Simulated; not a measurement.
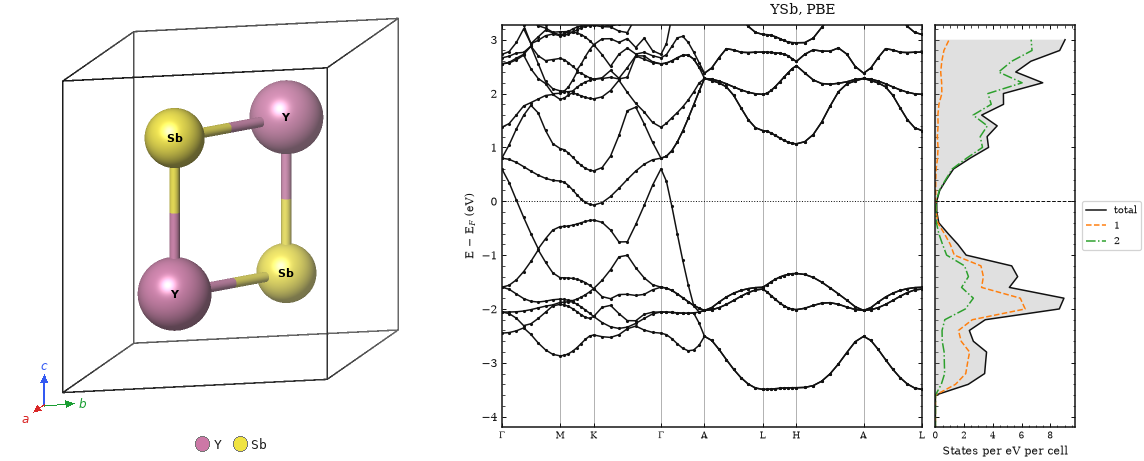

Band structure and density of states, beside the structure. Energies are counted from the Fermi level. The path runs straight from each named point to the next. The partial curves are projected on atomic shells.

The material is YSb, space group P6_3/mmc, 4 atoms in the cell; a = 5.29 Å, b = 5.29 Å, c = 6.13 Å, α = 90.00°, β = 90.00°, γ = 120.00°.

Level of theory: DFT, PBE, all-electron LAPW, scalar-relativistic, no spin polarisation, 8×8×5 k mesh.

**The numbered curves are projections. Which is which? The candidates: Sb 5p, Y 4d.**

1 is Sb 5p; 2 is Y 4d.

**Does this material conduct, going by its bands?**

A metal: bands cross the Fermi level along this path.

Cost: the run behind this (4 atoms in its input) took 89 s on one thread (processor not recorded). The program was a development build.
